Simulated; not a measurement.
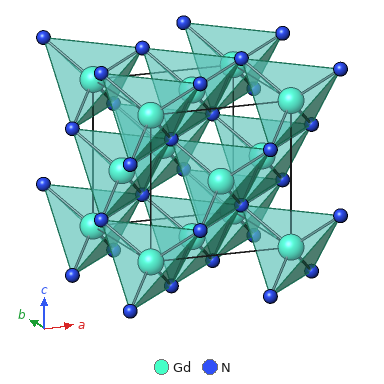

System: GdN, space group F-43m (No. 216) (cell built by us, not taken from a database). The picture shows the conventional cell.

The given structure:
```yaml
crystal:
  lattice:
    - [0.00000, 2.66847, 2.66847]
    - [2.66847, 0.00000, 2.66847]
    - [2.66847, 2.66847, 0.00000]
  atoms:
    - { symbol: Gd, position: [0.00000, 0.00000, 0.00000] }
    - { symbol: N, position: [0.25000, 0.25000, 0.25000] }
```

How it was computed, with an electronic-structure code: periodic Kohn-Sham DFT of a crystal at fixed atoms, scaled to the stated factor times the given cell; pressure positive in compression, energy less spherical unpolarised free atoms. Level: PBE, collinear spin. The state reached is ferromagnetic.

- method: all-electron LAPW
- relativity: scalar
- k mesh: 12×12×12
- occupations: Fermi–Dirac
- smearing width: 0.03 eV
- basis error target: 0.25 (meV/atom)
- nucleus: Gaussian

V(given) is 19.00 Å³/atom.

Predict the energy less free atoms and pressure against V/V(given). The V/V(given) takes the values 0.96, 0.98, 1.00, 1.02, 1.04.

A third-order Birch–Murnaghan fit gives V0 = 19.01 Å³/atom, B0 = 104 GPa and B′ = 4.5. The energy less free atoms is −12.6123 eV/atom at V/V(given) 0.96 and −12.6140 eV/atom at 1.04; the lowest computed point is at V/V(given) 1.00 (−12.6231 eV/atom), and no other minimum shows. The pressure falls from 4.671 GPa at V/V(given) 0.96 to −3.783 GPa at 1.04, and changes sign near 1.00.

| V/V(given) | energy less free atoms (eV/atom) | pressure (GPa) |
| --- | --- | --- |
| 0.96 | −12.6123 | 4.671 |
| 0.98 | −12.6205 | 2.244 |
| 1.00 | −12.6231 | 0.040 |
| 1.02 | −12.6208 | −1.963 |
| 1.04 | −12.6140 | −3.783 |

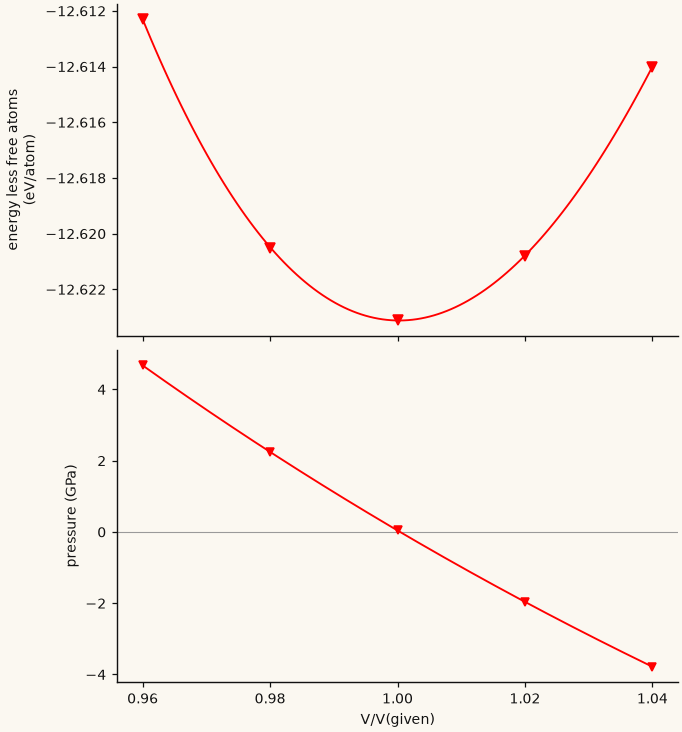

Caveats: no spin-orbit coupling on heavy atoms; open f shell, the state may not be the lowest.

Time and hardware: 5 timed runs behind this (inputs of 2 atoms) needed 1.8 to 2.3 min of wall time each (median 1.9 min), on one thread (processor not recorded). Launch command: `dft run input.yaml --threads 1 --pin off --max-ram 3072MiB --backend cpu --events-out ev --progress --plain --runs-dir out`. The program was a development build.
